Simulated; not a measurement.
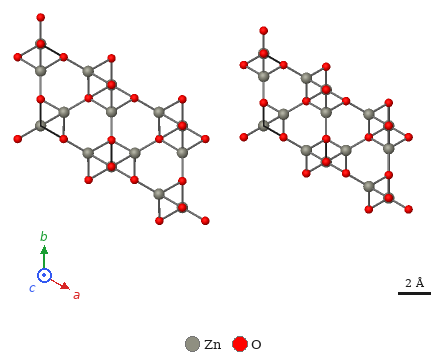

Two geometries of a crystal of ZnO (a generated structure, set up in I-43m) (coarse preliminary run), drawn at one scale. One is the start of a relaxation, the other its converged end. A ball-and-stick model of the cell of the calculation, repeated 2 × 1 × 1 with one cell outlined, seen along the c axis.

These are results of DFT PBE, scalar-relativistic, plane waves, PAW, not measurements. Settings: plane-wave cutoff 420 eV; k-point mesh 4 × 4 × 4; occupations gaussian; smearing width 0.1 eV; no spin polarisation; cell and atoms relaxed; force threshold 0.04 eV/Å; at most 70 steps.

Which one is relaxed?

Answer. The left one is the relaxed one. After 6 accepted moves (8 points after the start) the energy has fallen by 1108 meV per atom. The largest force component goes from 4 to 0.005 eV/Å. The pressure goes from 94.31 to 0.03 GPa. The SCF was repeated twice at an unchanged geometry on a basis and grid sized afresh for the cell, which shifted the energy by 74.6 meV per atom at most. The largest moves relative to the cell, 0.067 Å, are those of Zn atoms. By element the largest moves are Zn 0.067 Å, O 0.036 Å. The drawn cell changes as follows: a = b = c 4.793 → 5.430 Å (+13.3 %); the volume changes by +45.4 %. Some distances before and after: O–Zn 1.755 → 2.048 Å, O–Zn 1.752 → 1.883 Å. The space group stays I-43m (No. 217).

Timing: the PBE cell relaxation behind this (8 atoms in its input) took 34 s on one thread of Arm Neoverse V2, with a peak memory of 0.34 GiB. The command was `dft run input.yaml --threads 1 --pin off --max-ram 2560MiB --backend cpu --events-out ev --progress --plain --runs-dir out`. The host was shared, and the program was a development build.
